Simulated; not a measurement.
**Band-structure calculation of SnO (part 2 of 2)**

SnO (F-43m, 2 atoms in the cell); DFT, PBE, PAW with the program's default frozen-core files, scalar-relativistic, no spin polarisation; cutoff 420 eV, 12×12×12 k-mesh, Fermi–Dirac smearing of 0.08 eV. It belongs to a series of runs on one base structure; here: PAW files in place of LAPW.

Geometry of the input (Å; fractional positions):
```
0.0000  2.7376  2.7376
2.7376  0.0000  2.7376
2.7376  2.7376  0.0000
Sn 0.0000  0.0000  0.0000
O  0.2500  0.2500  0.2500
```

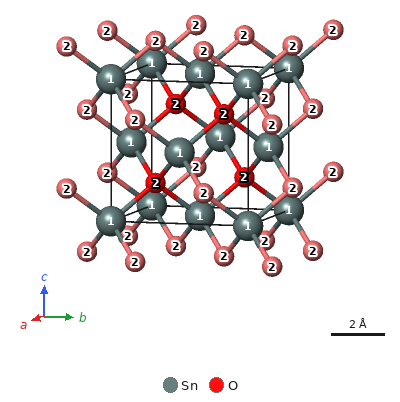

**Figure 1.** The structure (ball-and-stick view of the cell 4 times as large as that of the calculation, set on its symmetry axes, seen slightly off an axis; neighbours outside the cell are drawn fainter; atoms are numbered from 1 in the order of the input).

What the program printed, continued:
```
--- PAW observables at the nuclei: V_zz in 10²¹ V/m², potentials from the cell's mean, atoms counted from 1 ---
  atom   1  Sn V_zz =    -0.000000   η = 0.0000   by run symmetry: forbidden
            electrostatic potential = -8170.705171 V   contact ρ = 1236478.874252 e/Å³
  atom   2  O  V_zz =    -0.000000   η = 0.0000   by run symmetry: forbidden
            electrostatic potential = -623.749225 V   contact ρ = 2163.619886 e/Å³
--- Band table (eV; the first three rows and the last of 72) ---
  k-point 0: bands = ["-13.5594", "-13.5594", "-13.5594", "-13.5210", "-13.5210", "-10.5455", "1.8891", "4.6594", "4.6594", "4.6594", "12.5484", "12.5484", "12.5484", "16.9923"]
  k-point 1: bands = ["-13.5666", "-13.5575", "-13.5575", "-13.5210", "-13.5210", "-10.5108", "1.7620", "4.6294", "4.6294", "4.7797", "12.1282", "12.5827", "12.5827", "17.4581"]
  k-point 2: bands = ["-13.5860", "-13.5531", "-13.5531", "-13.5200", "-13.5200", "-10.4146", "1.4469", "4.5495", "4.5495", "5.0653", "11.3179", "12.6583", "12.6583", "17.6512"]
  k-point 71: bands = ["-13.6899", "-13.5354", "-13.5340", "-13.5119", "-13.5008", "-9.8193", "0.6597", "3.1517", "3.1842", "8.1446", "9.5326", "10.7021", "12.5757", "15.9379"]
--- Löwdin populations: 2 sites ---
  site symbol       q [e]
     0     Sn     13.2045
     1      O      6.7310
  spilling = 0.003226 (of n_electrons = 20.000000)
--- Bader charges: 2 sites ---
  site symbol  charge [e]  shift [e]
     0     Sn      1.2314     0.0007
     1      O     -1.2314     0.0007
  estimated error of the sums over rays = 2.2e-4 e
```

File bader_charges.tsv:
```
# site	symbol	x_ang	y_ang	z_ang	partial_charge_e	electrons	volume_ang3	relative_density_drop	shared_charge_e	partial_wave_shift_e
# quadrature_error_electrons = 2.2e-4
0	Sn	0.0000	0.0000	0.0000	1.23136	48.76864	24.50	-	1.23136	0.00066
1	O	1.3688	1.3688	1.3688	-1.23136	9.23136	16.54	-	-1.23136	0.00066
```

File dos.tsv:
```
# E-E_F[eV]	g_bin_mean(E)[states/eV]	N(E)
# format = dft-dos/2
# fermi_ev = 8.122890
# fermi_mp_grid = 12 12 12
# fermi_mp_shift = 0 0 0
# tetrahedron_fermi_ev = 8.068253
# g_bin_mean(E): the states in a bin one row spacing wide, centred on E, divided by that spacing. States that the method places at a single energy (under output.dos.method: tetrahedron, those of a tetrahedron whose four corners have one energy) are counted whole in the row whose bin holds that energy (on the edge of two bins, in the lower row). The sum of g_bin_mean over a run of rows, times the row spacing, is the number of states from half a spacing under the first of them to half a spacing over the last (a plain sum, not the trapezoid rule).
-14.000000	0.000000e0	1.200000e1
-13.800000	0.000000e0	1.200000e1
-13.600000	0.000000e0	1.200000e1
-13.400000	0.000000e0	1.200000e1
-13.200000	0.000000e0	1.200000e1
-13.000000	0.000000e0	1.200000e1
-12.800000	0.000000e0	1.200000e1
-12.600000	0.000000e0	1.200000e1
-12.400000	0.000000e0	1.200000e1
-12.200000	0.000000e0	1.200000e1
-12.000000	0.000000e0	1.200000e1
-11.800000	0.000000e0	1.200000e1
-11.600000	0.000000e0	1.200000e1
-11.400000	0.000000e0	1.200000e1
-11.200000	0.000000e0	1.200000e1
-11.000000	0.000000e0	1.200000e1
-10.800000	0.000000e0	1.200000e1
-10.600000	0.000000e0	1.200000e1
-10.400000	0.000000e0	1.200000e1
-10.200000	0.000000e0	1.200000e1
-10.000000	0.000000e0	1.200000e1
-9.800000	0.000000e0	1.200000e1
-9.600000	0.000000e0	1.200000e1
-9.400000	0.000000e0	1.200000e1
-9.200000	0.000000e0	1.200000e1
-9.000000	0.000000e0	1.200000e1
-8.800000	0.000000e0	1.200000e1
-8.600000	0.000000e0	1.200000e1
-8.400000	0.000000e0	1.200000e1
-8.200000	0.000000e0	1.200000e1
-8.000000	0.000000e0	1.200000e1
-7.800000	1.084416e-1	1.200000e1
-7.600000	4.205449e0	1.216172e1
-7.400000	3.669985e0	1.343296e1
-7.200000	9.169140e-1	1.370341e1
-7.000000	5.159282e-1	1.383747e1
-6.800000	3.091329e-1	1.391781e1
-6.600000	1.854072e-1	1.396662e1
-6.400000	8.616750e-2	1.399311e1
-6.200000	2.575195e-3	1.400000e1
-6.000000	0.000000e0	1.400000e1
-5.800000	0.000000e0	1.400000e1
-5.600000	0.000000e0	1.400000e1
-5.400000	0.000000e0	1.400000e1
-5.200000	1.019781e0	1.402701e1
-5.000000	2.034033e0	1.441813e1
-4.800000	1.824883e0	1.478947e1
-4.600000	2.662129e0	1.521104e1
-4.400000	2.956036e0	1.579874e1
-4.200000	3.052410e0	1.639802e1
-4.000000	3.212452e0	1.702718e1
-3.800000	2.235028e0	1.761870e1
-3.600000	9.721671e-1	1.792355e1
-3.400000	5.512351e-2	1.800033e1
-3.200000	8.890094e-2	1.801204e1
-3.000000	1.477993e-1	1.803620e1
-2.800000	2.155837e-1	1.807173e1
-2.600000	2.877609e-1	1.812188e1
-2.400000	4.070755e-1	1.818961e1
-2.200000	5.784137e-1	1.828826e1
-2.000000	6.609011e-1	1.841611e1
-1.800000	6.910537e-1	1.855043e1
-1.600000	7.314122e-1	1.869223e1
-1.400000	7.798167e-1	1.884354e1
-1.200000	8.129025e-1	1.900300e1
-1.000000	8.591465e-1	1.916942e1
-0.800000	9.189120e-1	1.934777e1
-0.600000	9.665542e-1	1.953579e1
-0.400000	1.049196e0	1.974300e1
-0.200000	6.927693e-1	1.992824e1
0.000000	2.292164e-1	2.001297e1
0.200000	1.893022e-1	2.004548e1
0.400000	2.696473e-1	2.009095e1
0.600000	3.515542e-1	2.015325e1
0.800000	4.353946e-1	2.023168e1
1.000000	5.623804e-1	2.032948e1
1.200000	7.864859e-1	2.046039e1
1.400000	1.068039e0	2.065065e1
1.600000	1.751974e0	2.091767e1
1.800000	2.029504e0	2.136615e1
2.000000	8.538498e-1	2.161588e1
2.200000	4.702544e-1	2.173973e1
2.400000	3.013393e-1	2.181501e1
2.600000	2.949304e-1	2.186614e1
2.800000	1.011920e0	2.199047e1
3.000000	1.057801e0	2.220945e1
3.200000	1.056861e0	2.242039e1
3.400000	1.050695e0	2.263239e1
3.600000	1.053098e0	2.284125e1
3.800000	1.054372e0	2.305285e1
4.000000	1.050791e0	2.326394e1
4.200000	1.107215e0	2.347454e1
4.400000	1.586809e0	2.371268e1
4.600000	3.616992e0	2.411270e1
4.800000	5.966127e0	2.546832e1
5.000000	8.465245e-1	2.594947e1
5.200000	3.468078e-2	2.600000e1
5.400000	3.101036e-7	2.600000e1
5.600000	1.806337e-2	2.600055e1
5.800000	7.902787e-2	2.600984e1
6.000000	1.452950e-1	2.603230e1
6.200000	2.041067e-1	2.606756e1
6.400000	2.560369e-1	2.611362e1
6.600000	3.084799e-1	2.616999e1
6.800000	3.627044e-1	2.623714e1
7.000000	4.162005e-1	2.631498e1
7.200000	4.761347e-1	2.640397e1
7.400000	5.521993e-1	2.650615e1
7.600000	6.714189e-1	2.662656e1
7.800000	8.434862e-1	2.678307e1
8.000000	7.906703e-1	2.695141e1
```

File populations.tsv:
```
# site	symbol	l	j	q
# orbitals = lowdin
# n_electrons = 20.000000
# spilling = 0.003226
0	Sn	0_5S	-	1.755681
0	Sn	1_5P	-	1.452953
0	Sn	2_4D	-	9.995833
1	O	0_2S	-	1.876024
1	O	1_2P	-	4.854984
```

File rho_z.tsv:
```
# z_ang	rho[e/angstrom^3]
# format = dft-planar-average/11
# lattice	0.000000000	2.737594170	2.737594170
# lattice	2.737594170	0.000000000	2.737594170
# lattice	2.737594170	2.737594170	0.000000000
# sites	2
# site	50	0.000000000	0.000000000	0.000000000
# site	8	1.368797085	1.368797085	1.368797085
0.000000	1.069193e0
0.143390	1.055400e0
0.286781	9.759092e-1
0.430171	8.812216e-1
0.573562	8.085717e-1
0.716952	7.619474e-1
0.860343	7.226295e-1
1.003733	6.692548e-1
1.147124	5.896388e-1
1.290514	4.847992e-1
1.433905	3.693959e-1
1.577295	2.653495e-1
1.720686	1.876026e-1
1.864076	1.363605e-1
2.007467	1.045668e-1
2.150857	8.671353e-2
2.294248	7.950149e-2
2.437638	8.108150e-2
2.581029	9.172801e-2
2.724419	1.139598e-1
2.867809	1.532304e-1
3.011200	2.184191e-1
3.154590	3.197869e-1
3.297981	4.638096e-1
3.441371	6.444127e-1
3.584762	8.348330e-1
3.728152	9.907043e-1
```

File v_z.tsv:
```
# z_ang	v_es[eV]	v_tot[eV]
# format = dft-planar-average/11
# xc	pbe
# density_cutoff_ev	1680
# datasets	Sn=:simpson_from_first_knot:soft	O=:simpson_from_first_knot:soft
# lattice	0.000000000	2.737594170	2.737594170
# lattice	2.737594170	0.000000000	2.737594170
# lattice	2.737594170	2.737594170	0.000000000
# sites	2
# site	50	0.000000000	0.000000000	0.000000000
# site	8	1.368797085	1.368797085	1.368797085
0.000000	6.690318e0	-5.904093e0
0.143390	6.189820e0	-6.636266e0
0.286781	4.883804e0	-7.970960e0
0.430171	3.313780e0	-9.376130e0
0.573562	1.990873e0	-1.036129e1
0.716952	1.219358e0	-1.069118e1
0.860343	1.230357e0	-1.018120e1
1.003733	2.059253e0	-8.832034e0
1.147124	3.486689e0	-6.869204e0
1.290514	5.151846e0	-4.611362e0
1.433905	6.743203e0	-2.370674e0
1.577295	8.196876e0	-2.237054e-1
1.720686	9.466594e0	1.740802e0
1.864076	1.019861e1	3.083886e0
2.007467	1.032188e1	3.680014e0
2.150857	1.018818e1	3.781333e0
2.294248	9.850045e0	3.451872e0
2.437638	9.309116e0	2.878370e0
2.581029	8.508280e0	1.956714e0
2.724419	7.434483e0	5.166172e-1
2.867809	6.275639e0	-1.191720e0
3.011200	5.346463e0	-2.805040e0
3.154590	4.880068e0	-4.090857e0
3.297981	4.944744e0	-4.906894e0
3.441371	5.411894e0	-5.317931e0
3.584762	6.043868e0	-5.478949e0
3.728152	6.536926e0	-5.615830e0
```

Key numbers:

- outcome: converged
- space group (tolerance 0.01 Å): F-43m (216)
- electrons treated: 20
- free energy: −6590.7880 eV
- Fermi energy: 8.123 eV
- pressure: 0.04 GPa
- field gradient V_zz (10²¹ V/m²): zero at all sites
- electronic character: metal
- largest force (length of the vector): under 0.001 eV/Å
- hardware: 1 thread of Arm Neoverse V1, 24 GiB of memory available, shared host
- wall time: 22 s
- peak memory: 0.39 GiB

Notes:

The program warns: the field gradients leave out spin–orbit coupling.
